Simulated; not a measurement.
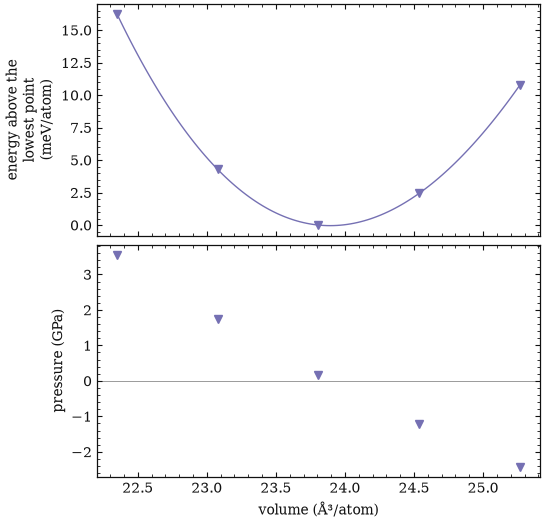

The plot gives the computed energy above the lowest point and pressure against volume for S, space group Fd-3m (No. 227) (one of a set of cubic test structures, which need not be the stable phase).

Method: equation of state of a cubic crystal from periodic Kohn-Sham density functional theory without spin, third-order Birch-Murnaghan fit to the free energies; pressure corrected for the finite basis (development build). Level: r2SCAN.

- structure type: diamond
- atoms in cell: 2
- space group number: 227
- lattice centring: face-centred primitive
- k mesh: 10×10×10
- occupation method: Fermi–Dirac
- occupation width: 0.1 eV
- wave cutoff: 510 eV
- datasets: hand-made PAW
- density tolerance: 1e−09 eV
- bands: 10
- density cutoff ratio: 5
- search for lower states: default
- xc grid level: 2

**What equilibrium volume and bulk modulus follow from the curve?**

A third-order Birch–Murnaghan fit gives V0 = 23.89 Å³/atom, B0 = 47.6 GPa and B′ = 3.4.

**Read off the course of the pressure.**

It falls from 3.545 GPa at volume 22.35 Å³/atom to −2.417 GPa at 25.27 Å³/atom, and changes sign near 23.90 Å³/atom.

Keep in mind: cubic model structure, not the ambient form; modest k-mesh, values are not fully converged in k.
